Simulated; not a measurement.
Single-point calculation, with input and output: CsI

- system: CsI (Pm-3m, 2 atoms in the cell)
- method: DFT, PBE, plane waves, PAW

The structure was built on a prototype by a generator; it need not be a known phase.

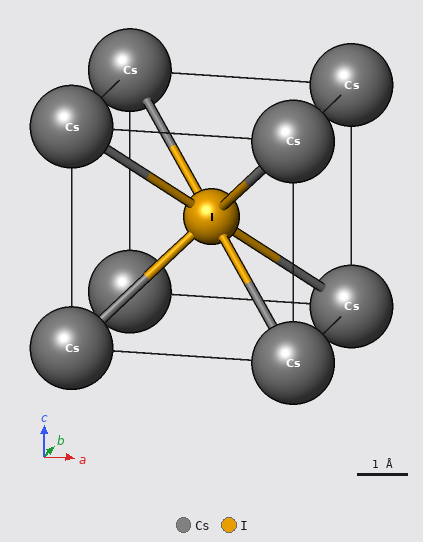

The structure as given in the input (ball-and-stick view of the cell of the calculation, seen slightly off an axis). Near neighbours in the crystal (not all of them lie inside the picture): Cs has 8 I at 4.04 Å; I has 8 Cs at 4.04 Å.

## Input file
```yaml
crystal:
  lattice:
    - [4.6654673611, 0.0, 0.0]
    - [0.0, 4.6654673611, 0.0]
    - [0.0, 0.0, 4.6654673611]
  atoms:
    - { symbol: Cs, position: [0.0, 0.0, 0.0] }
    - { symbol: I, position: [0.5, 0.5, 0.5] }
basis:
  ecutwfc: 420
  ecutrho_ratio: 4
kpoints:
  mp_grid: { grid: [8, 8, 8] }
hamiltonian:
  xc: pbe
scf:
  occupations: { method: gaussian, width: 0.05 }
  max_iter: [1, 2]
output:
  forces: true
  stress: true
```

Machine: 2 threads of Arm Neoverse V2, 24 GiB of memory available, shared host.

Command:
```bash
dft run input.yaml --threads 2 --pin off --max-ram 2662MiB --backend cpu --events-out ev --progress --plain --runs-dir out
```

## What the program printed
```
Error: YAML parse error: error: line 18 column 13: expected string scalar
  --> <input>:18:13
   |
16 | scf:
17 |   occupations: { method: gaussian, width: 0.05 }
18 |   max_iter: [1, 2]
   |             ^ expected string scalar
19 | output:
20 |   forces: true
   |
```

## What the run reported

| quantity | value |
| --- | --- |
| outcome | refused by the program |
| space group (tolerance 0.01 Å) | Pm-3m (221) |

## Diagnosis

The input was spoiled on purpose: a value of the wrong type. The program refused the input: “YAML parse error: error: line 18 column 13: expected string scalar --> <input>:18:13 | 16 | scf: 17 | occupations: { method: gaussian, width: 0.05 } 18 | max_iter: [1, 2] | ^ expected string scalar 19 | output: 20 | forces: true |”
